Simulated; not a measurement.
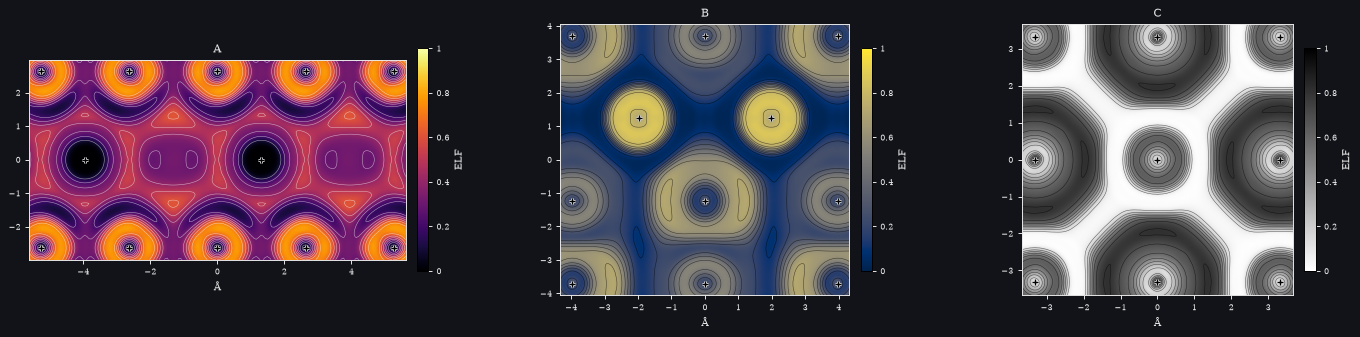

The ELF of 3 systems, each on a plane through atoms (crosses mark nuclei in the plane).

These are results of an electronic-structure code, DFT, PAW plane waves, r2SCAN, not measurements.

System 1: Nb3Sb, the (001) plane of the conventional cell. Space group Pm-3n; built by placing these elements on a known structure type.

```
Nb Sb
1.0
     5.26733    0.00000    0.00000
     0.00000    5.26733    0.00000
     0.00000    0.00000    5.26733
Nb Sb
6 2
Direct
  0.25000 0.00000 0.50000
  0.50000 0.75000 0.00000
  0.75000 0.00000 0.50000
  0.50000 0.25000 0.00000
  0.00000 0.50000 0.75000
  0.00000 0.50000 0.25000
  0.00000 0.00000 0.00000
  0.50000 0.50000 0.50000
```

System 2: NaI, the (001) plane of the conventional cell. Space group Fm-3m; built by placing these elements on a known structure type.

```
Na I
1.0
     6.64969    0.00000    0.00000
     0.00000    6.64969    0.00000
     0.00000    0.00000    6.64969
Na I
4 4
Cartesian
  0.0000 0.0000 0.0000
  3.3248 3.3248 0.0000
  3.3248 0.0000 3.3248
  0.0000 3.3248 3.3248
  3.3248 0.0000 0.0000
  0.0000 3.3248 0.0000
  0.0000 0.0000 3.3248
  3.3248 3.3248 3.3248
```

System 3: CaAsPd, the (110) plane of the conventional cell. Space group P6₃/mmc; built by placing these elements on a known structure type.

```
As Pd Ca
1.0
     4.28345    0.00000    0.00000
    -2.14172    3.70958    0.00000
     0.00000    0.00000    7.94128
As Pd Ca
2 2 2
Direct
  0.33333 0.66667 0.75000
  0.66667 0.33333 0.25000
  0.33333 0.66667 0.25000
  0.66667 0.33333 0.75000
  0.00000 0.00000 0.00000
  0.00000 0.00000 0.50000
```

Match each panel to its system.

Answer. Panel A is system 1, Nb3Sb: the plane holds Nb and Sb. Nb–Nb (2.63 Å): the ELF is about 0.30 at the midpoint. Panel B is system 3, CaAsPd: the plane holds As, Pd and Ca. As–Pd (2.47 Å): the ELF is about 0.35 at the midpoint. Panel C is system 2, NaI: the plane holds Na and I. Na–I (3.32 Å): the ELF peaks at about 0.80 in the valence shell of I, 1.4 Å from its nucleus, and falls to about 0 next to Na: an ionic contact with no shared pair.

Time and hardware: 3 timed runs behind this (inputs of 2 to 8 atoms) needed 12 to 93 s of wall time each, on one thread (processor not recorded). The program was a development build.
